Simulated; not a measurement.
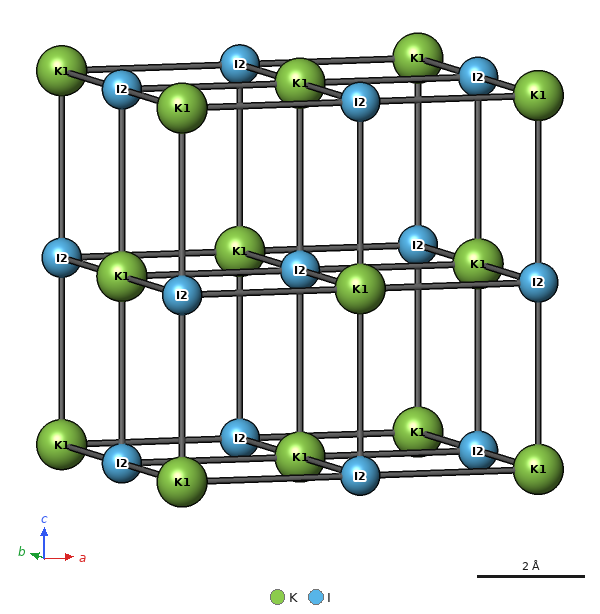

Reference structure: crystalline KI (built on the rocksalt type) at its r2SCAN-relaxed geometry. Style: ball-and-stick. Shown: the conventional cell (4 times the calculation's cell), slightly off an axis. Lengths and directions refer to the drawn axes.

Computed with DFT, r2SCAN, plane waves, PAW. Set-up: plane-wave cutoff 500 eV; k-point mesh 6 × 6 × 6; occupations fixed; no spin polarisation.

The variant: The cell is strained by −1.5 % along c and none across it (volume −1.5 %). The atoms were relaxed with r2SCAN under that strain, and this is a single point on that geometry.

What does the calculation give for the changed structure?

The energy rises by 1.1 meV per atom. The pressure goes from 0.0 to 0.2 GPa. The principal stresses (compression positive) are 0.5 GPa along c and 0.1 GPa across it. All forces vanish by symmetry. The band gap goes from 4.59 to 4.62 eV. Near-neighbour distances before and after: I–K 3.544 → 3.491 to 3.544 Å. The space group (tolerance 0.01 Å) goes from Fm-3m (No. 225) to I4/mmm (No. 139).

The changed structure in the same view:

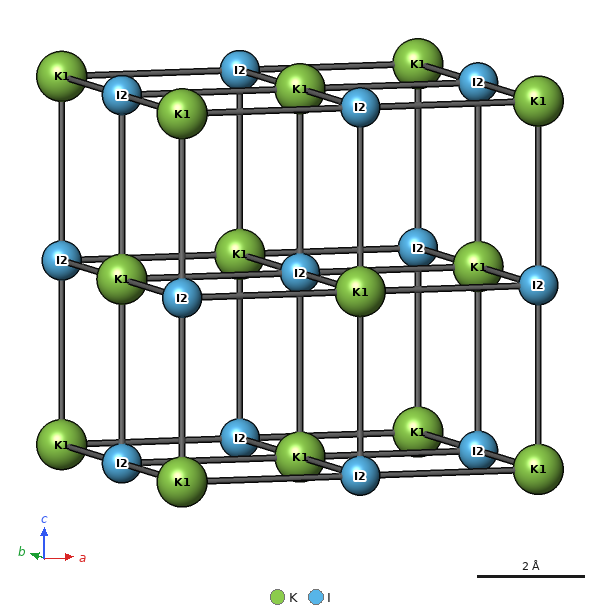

Timing: of two timed runs behind this (r2SCAN single point; inputs of 2 atoms), the shorter took 3.3 s of wall time and the longer 4.8 s, on 4 threads of AMD EPYC (Zen 3). Launch command: `dft run input.yaml --threads 4 --pin off --max-ram 4608MiB --backend cpu --events-out ev --progress --plain --runs-dir out`. The hosts were shared with other jobs. The program was a development build.
